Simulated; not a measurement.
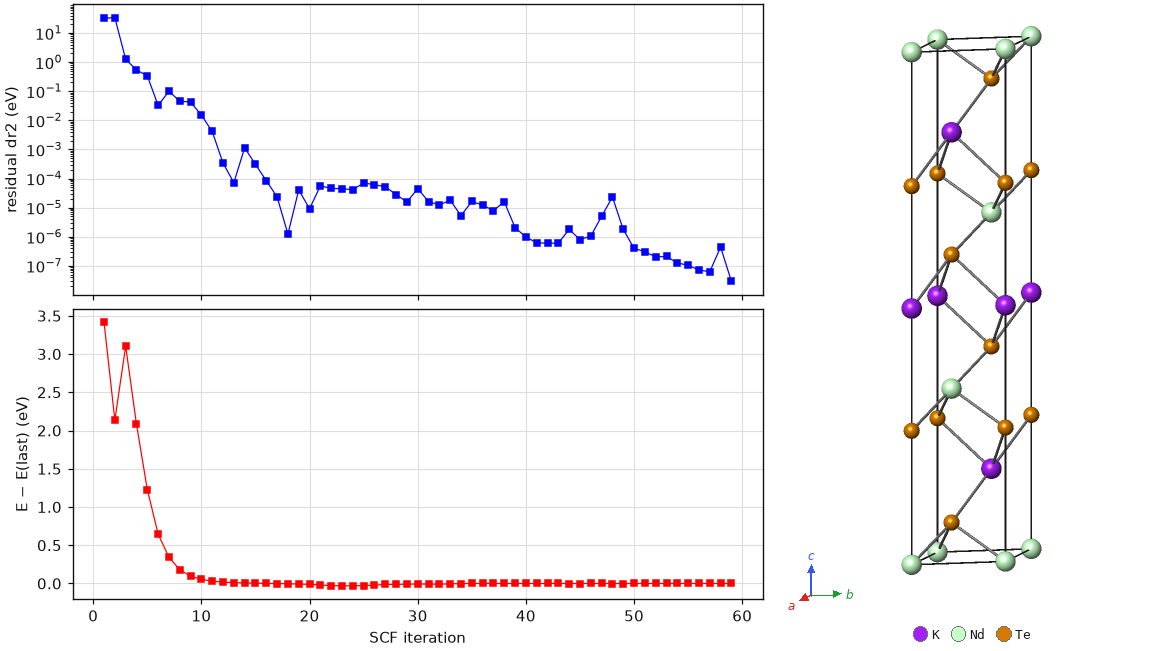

Beside the plot: the structure in its conventional cell.

The plot shows the SCF iterations of a calculation: density residual dr2, Harris–Foulkes energy less its last value. The run starts from the density of an earlier run.

Program: an electronic-structure code.

```
crystal:
  lattice:
    - [2.289273556, 1.3217127038, 8.1454524441]
    - [-2.289273556, 1.3217127038, 8.1454524441]
    - [0.0, -2.6434254076, 8.1454524441]
  atoms:
    - { symbol: K, position: [0.5, 0.5, 0.5] }
    - { symbol: Nd, position: [0.0, 0.0, 0.0], spin: 3.37, spin_axis: [1.0, 0.0, 0.0] }
    - { symbol: Te, position: [0.2613245262, 0.2613245262, 0.2613245262] }
    - { symbol: Te, position: [0.7386754738, 0.7386754738, 0.7386754738] }
basis:
  ecutwfc: 420
  ecutrho_ratio: 4
kpoints:
  mp_grid: { grid: [6, 6, 6] }
hamiltonian:
  xc: pbe
  hubbard: { sites: [{ species: Nd, l: f, u_eff: 4.0 }] }
scf:
  occupations: { method: gaussian, width: 0.05 }
  lower_state_search: "off"
  convergence: { dr2_threshold: 1.0e-09 }
output:
  forces: true
  stress: true
  eigenvalues: true
  populations: true
  hubbard: { sites: [{ species: Nd, l: f }] }
magnetization:
  noncollinear: true
  spin_orbit: true
checkpoint:
  read: start.run
  write: ck
  compress: false
  write_wavefunctions: false
  write_every: 100000
```

Launched with:
```bash
dft run input.yaml --threads 4 --pin off --max-ram 9216MiB --backend cpu --events-out ev --progress --plain --runs-dir out
```

Question: Did the calculation converge?

Answer: It did not finish: the time limit cut it off after 59 iterations. The residual comes down slowly and unevenly, and has reached only 2.9 × 10⁻⁸ when the run stops. The program keeps the magnetisation out of the quasi-Newton mixer until iteration 17 and then restarts the mixer with it. From the first spectrum the program read the system as a metal and chose the Kerker preconditioner.

Question: What is the residual at the start and at the end?

Answer: It starts near 30 and ends near 3 × 10⁻⁸ eV.

Time and hardware: the PBE+U single point with spin-orbit coupling behind this (4 atoms in its input) was stopped at its time limit after 6.8 min of wall time on 4 threads of Arm Neoverse V1, with a peak memory of 2.4 GiB. The host was shared, so the time is rough. The program was a development build.
